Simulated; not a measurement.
System: zincblende BN, space group F-43m, 2 atoms in the primitive cell. The cell is scaled uniformly. Method: PBE, all-electron LAPW, no spin polarisation, no spin-orbit coupling, 16×16×16 k mesh, Fermi-Dirac smearing of 0.03 eV.

At 0.0 GPa the lowest conduction levels at the points plotted lie 8.79 eV (Γ) and 4.46 eV (X) above the valence top at Γ.

Q: How does each level move from −13.6 GPa to 16.4 GPa?

A: Γ rises by 0.38 eV and X rises by 0.09 eV. Straight lines through the points have slopes of +13 at Γ and +3 at X (meV per GPa).

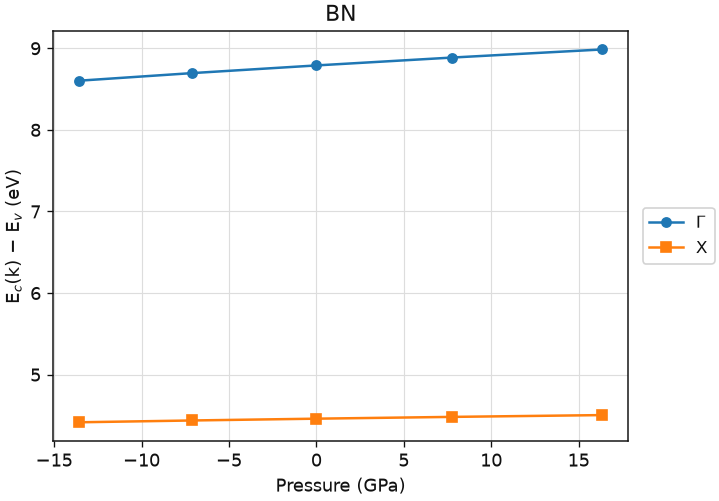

Lowest conduction level at Γ, counted from the valence-band top at Γ, and the lowest one over the whole k mesh, at X.

```
 pressure  Γ (eV)  X (eV)  volume (Å³/atom)
−13.6 GPa    8.60    4.41              6.19
 −7.1 GPa    8.69    4.44              6.07
  0.0 GPa    8.79    4.46              5.95
  7.8 GPa    8.89    4.48              5.83
 16.4 GPa    8.98    4.50              5.71
```

LDA, GGA and most meta-GGA functionals understate gaps. The usual form of BN is layered hexagonal.

Cost: 5 timed runs behind this (inputs of 2 atoms) took 17 to 21 s of wall time each (median 18 s), on one thread (processor not recorded). The program was a development build.
